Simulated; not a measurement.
```cif
data_structure
_symmetry_space_group_name_H-M 'P 1'
_symmetry_Int_Tables_number 1
_cell_length_a 9.0882
_cell_length_b 9.0882
_cell_length_c 9.0882
_cell_angle_alpha 90.000
_cell_angle_beta 90.000
_cell_angle_gamma 90.000
_cell_volume 750.64
loop_
_atom_site_label
_atom_site_type_symbol
_atom_site_fract_x
_atom_site_fract_y
_atom_site_fract_z
_atom_site_occupancy
Cs1 Cs 0.25000 0.25000 0.25000 1
Cs2 Cs 0.75000 0.75000 0.25000 1
Cs3 Cs 0.75000 0.25000 0.75000 1
Cs4 Cs 0.25000 0.75000 0.75000 1
Cs5 Cs 0.75000 0.25000 0.25000 1
Cs6 Cs 0.25000 0.75000 0.25000 1
Cs7 Cs 0.25000 0.25000 0.75000 1
Cs8 Cs 0.75000 0.75000 0.75000 1
Si1 Si 0.00000 0.00000 0.00000 1
Si2 Si 0.50000 0.50000 0.00000 1
Si3 Si 0.50000 0.00000 0.50000 1
Si4 Si 0.00000 0.50000 0.50000 1
F1 F 0.00000 0.00000 0.18938 1
F2 F 0.50000 0.50000 0.18938 1
F3 F 0.50000 0.00000 0.68938 1
F4 F 0.00000 0.50000 0.68938 1
F5 F 0.50000 0.00000 0.31062 1
F6 F 0.00000 0.50000 0.31062 1
F7 F 0.00000 0.00000 0.81062 1
F8 F 0.50000 0.50000 0.81062 1
F9 F 0.00000 0.18938 0.00000 1
F10 F 0.50000 0.68938 0.00000 1
F11 F 0.50000 0.18938 0.50000 1
F12 F 0.00000 0.68938 0.50000 1
F13 F 0.81062 0.00000 0.00000 1
F14 F 0.31062 0.50000 0.00000 1
F15 F 0.31062 0.00000 0.50000 1
F16 F 0.81062 0.50000 0.50000 1
F17 F 0.50000 0.31062 0.00000 1
F18 F 0.00000 0.81062 0.00000 1
F19 F 0.00000 0.31062 0.50000 1
F20 F 0.50000 0.81062 0.50000 1
F21 F 0.18938 0.00000 0.00000 1
F22 F 0.68938 0.50000 0.00000 1
F23 F 0.68938 0.00000 0.50000 1
F24 F 0.18938 0.50000 0.50000 1
```

Space group Fm-3m; started from the K2TeCl6_139 prototype, which need not be the ambient phase.

Level of theory: DFT PBE, scalar-relativistic, plane waves, PAW.

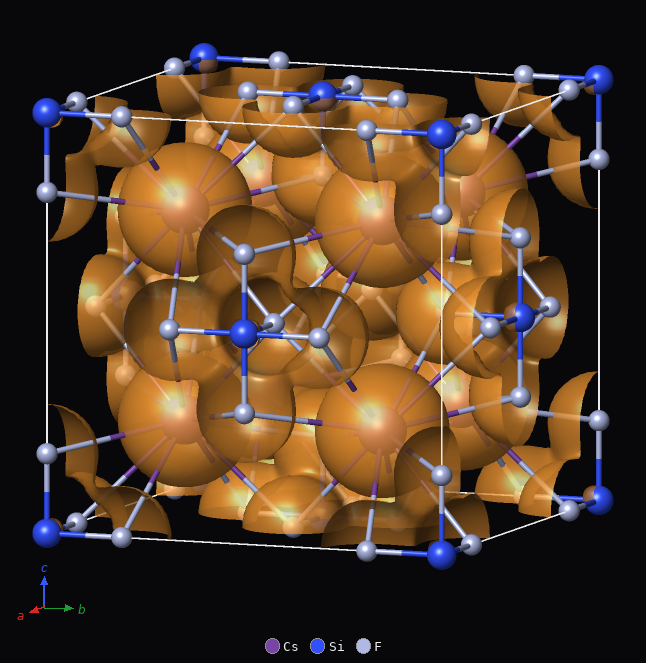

Cs$_{2}$SiF$_{6}$. Isosurface of the valence pseudo-density at 0.15 e/Å³ (orange), seen slightly off an axis. Sticks mark near contacts.

Core electrons are frozen (PAW), and the valence fields are smoothed inside the atomic spheres.

What does this surface tell about the bonding?

Answer. At this value the density breaks into separate islands; it holds about 90 % of the electrons treated as valence (semicore included). It bridges the shortest Si–F (1.72 Å) contacts, where the density stays above the isovalue. It is pinched off along the shortest Cs–F (3.26 Å) contacts. On the grid the lowest density along these lines, outside the cores, is 0.68 e/Å³ (Si–F, 1.72 Å) and 0.06 e/Å³ (Cs–F, 3.26 Å).

Does the calculation make it a metal, or give it a gap?

Answer. It is gapped, with a Kohn–Sham gap of 6.9 eV on the k-point mesh, an upper bound to the gap of this method.

The PBE cell relaxation behind this (9 atoms in its input) took 59 s on one thread of Arm Neoverse V1, with a peak memory of 0.47 GiB. Launch command: `dft run input.yaml --threads 1 --pin off --max-ram 2560MiB --backend cpu --events-out ev --progress --plain --runs-dir out`. The host was shared, so the time is rough. The program was a development build.
